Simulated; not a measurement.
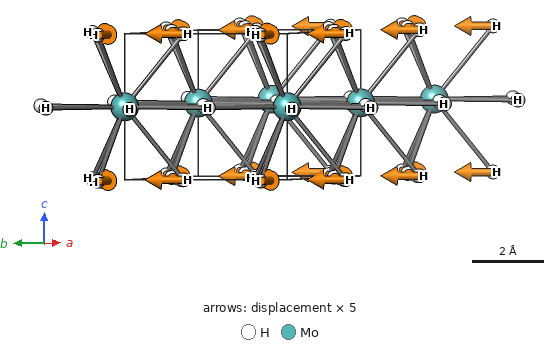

This is a relaxation of solid MoH$_{5}$ (a generated structure, set up in P-62m) (coarse preliminary run). The starting structure is drawn; orange arrows show the displacements (the part carried along by the change of the cell is left out), magnified 5 times.

Style: ball-and-stick. Shown: the cell of the calculation, repeated 2 × 1 × 1 with one cell outlined, from a free direction.

The calculation used an electronic-structure code, DFT PBE, scalar-relativistic, plane waves, PAW. Settings: plane-wave cutoff 420 eV; k-point mesh 6 × 6 × 4; occupations gaussian; smearing width 0.1 eV; no spin polarisation; cell and atoms relaxed; force threshold 0.04 eV/Å; at most 70 steps.

Question: Which element moves most?

Answer: Hydrogen: up to 0.22 Å, against 0.00 Å for molybdenum.

Question: What did the optimiser do to the structure, and how much energy did it gain?

Answer: After 8 accepted moves (9 points after the start) the energy has fallen by 8.648 eV per cell of the calculation. The largest force component goes from 1.4 to 0.014 eV/Å. Pressure: −26.74 GPa at the start and 0.05 GPa at the end. The SCF was repeated once at an unchanged geometry on a basis and grid sized afresh for the cell, which shifted the energy by 12.7 meV per cell of the calculation at most. The largest moves relative to the cell, 0.22 Å, are those of H atoms. Mo stays in place. The volume changes by −58.0 %, with a = b 4.598 → 3.423 Å (−25.5 %), c 4.132 → 3.132 Å (−24.2 %). Among the contacts that change: H–Mo 2.652 → 1.866 Å, H–Mo 2.655 → 1.977 Å. The space group stays P-62m (No. 189).

Limits of the set-up: the k-point mesh may be coarse for a cell with partly filled bands.

Cost: the PBE cell relaxation behind this (6 atoms in its input) took 12 s (wall time) on one thread of Intel Xeon 6975P-C (Granite Rapids), with a peak memory of 0.4 GiB. The command was `dft run input.yaml --threads 1 --pin off --max-ram 2048MiB --backend cpu --events-out ev --progress --plain --runs-dir out`. The host was shared with other jobs. The program was a development build.
